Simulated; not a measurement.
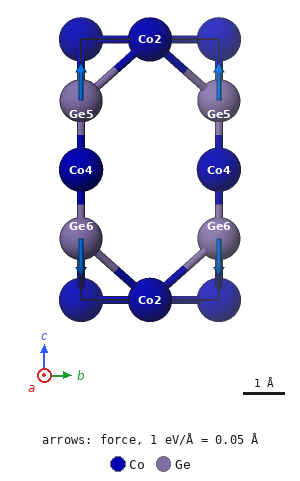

Starting geometry of solid Co2Ge (a generated structure, set up in P6/mmm) (coarse preliminary run) with the computed forces as blue arrows. Style: ball-and-stick. Shown: the cell of the calculation, along the a axis.

These are results of DFT PBE, scalar-relativistic, plane waves, PAW, not measurements.

Input file:
```yaml
crystal:
  lattice:
    - [3.92949725, 0.0, 0.0]
    - [-1.96474862, 3.40304444, 0.0]
    - [0.0, 0.0, 6.43311398]
  atoms:
    - { symbol: Co, position: [0.5, 0.0, 0.0], spin: 3.0 }
    - { symbol: Co, position: [0.0, 0.5, 0.0], spin: 3.0 }
    - { symbol: Co, position: [0.5, 0.5, 0.0], spin: 3.0 }
    - { symbol: Co, position: [0.0, 0.0, 0.5], spin: 3.0 }
    - { symbol: Ge, position: [0.0, 0.0, 0.76454242] }
    - { symbol: Ge, position: [0.0, 0.0, 0.23545758] }
basis:
  ecutwfc: 420
kpoints:
  mp_grid: { grid: [6, 6, 4] }
hamiltonian:
  xc: pbe
scf:
  occupations: { method: gaussian, width: 0.1 }
  lower_state_search: "off"
output:
  forces: true
  stress: true
  eigenvalues: true
  populations: true
magnetization:
  spin_polarized: true
relax:
  adjacent_minimum: "off"
  f_tol: 0.04
  max_steps: 70
  cell: { stress_tol: 0.4 }
```

Launched with:
```bash
dft run input.yaml --threads 1 --pin off --max-ram 2560MiB --backend cpu --events-out ev --progress --plain --runs-dir out
```

Question: What follows when this structure is relaxed?

Answer: It isn't relaxed: the largest force vector, on Ge atoms, is 18.93 eV/Å. The atoms end up moving mostly along the starting forces (cosine between the two patterns 1.00). The largest moves relative to the cell, 0.40 Å, are those of Ge5 and Ge6. Ge6 goes along −c. Co stays in place. Cell: a = b 3.929 → 4.507 Å (+14.7 %), c 6.433 → 7.292 Å (+13.4 %). Volume +49.1 %. Some distances before and after: Co4–Ge5 1.702 → 2.327 Å, Ge5–Ge6 3.029 → 2.638 Å, Co1–Co2 1.965 → 2.253 Å, Co1–Ge5 2.481 → 2.611 Å. The space group stays P6/mmm (No. 191). After 8 accepted moves (10 points after the start) the energy has fallen by 11.819 eV per cell of the calculation. Largest force component: 19 eV/Å at the start, 0.0071 eV/Å at the end. The pressure goes from 85.90 to 0.04 GPa. The SCF was repeated twice at an unchanged geometry on a basis and grid sized afresh for the cell, which shifted the energy by 0.422 eV per cell of the calculation at most.

Run time: a run of the PBE cell relaxation behind this (6 atoms in its input) took 8.9 min (wall time) on one thread of AMD EPYC 7R43 (Zen 3), with a peak memory of 0.61 GiB. The host was shared with other jobs. The program was a development build.
